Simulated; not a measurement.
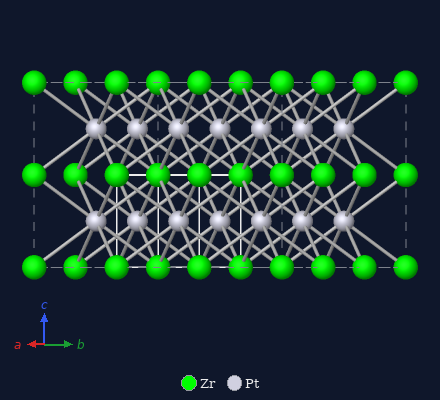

The structure, seen along [210]; the drawing may span several cells.

Given this structure, the input geometry of an electronic-structure calculation (not necessarily at equilibrium), written in its standard cell:

```
Zr Pt
1.0
     3.32099    0.00000    0.00000
     0.00000    3.32099    0.00000
     0.00000    0.00000    3.32099
Zr Pt
1 1
Direct
  0.00000 0.00000 0.00000
  0.50000 0.50000 0.50000
```

Question: Predict the [210] zone-axis pattern (100 kV, kinematic, B = 0.5 Å²).

Answer: The spots form a rectangular net whose two shortest vectors correspond to d = 3.32 Å and 1.49 Å, 90.0° apart. They are 0 0 1 and 1 -2 0. The pattern has symmetry 2mm. No reflection of this zone is absent.

Strongest reflections with d > 0.80 Å, one of each family (|F|² from tabulated Gaussian fits of the electron scattering factors, times a small damping for the curvature of the Ewald sphere):

| hkl | d (Å) | I (strongest = 100) |
| --- | --- | --- |
| 0 0 2 | 1.660 | 100 |
| 1 -2 1 | 1.356 | 63 |
| 1 -2 3 | 0.888 | 18 |
| 0 0 4 | 0.830 | 14 |
| 1 -2 0 | 1.485 | 4 |
| 0 0 1 | 3.321 | 3 |

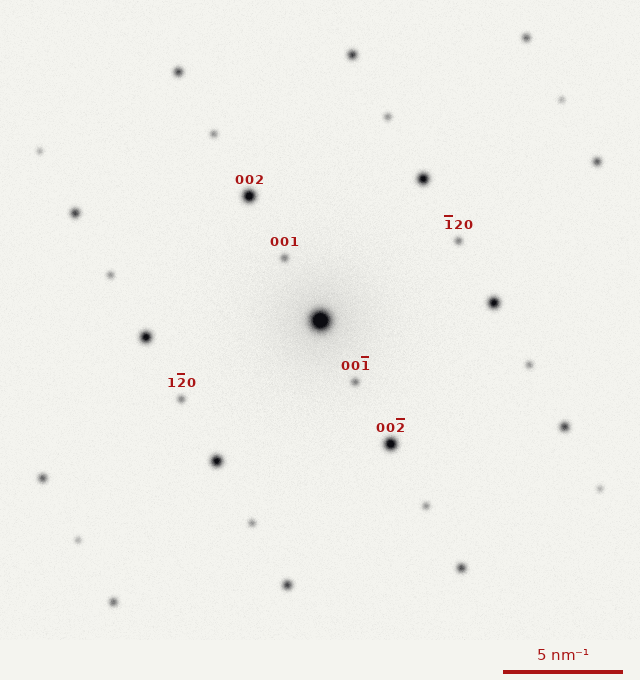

Calculated pattern, seen from the source side with [210] pointing towards the source.

The PBEsol single point behind this (2 atoms in its input) took 1.4 s of wall time on 4 threads (processor not recorded). The program was a development build.
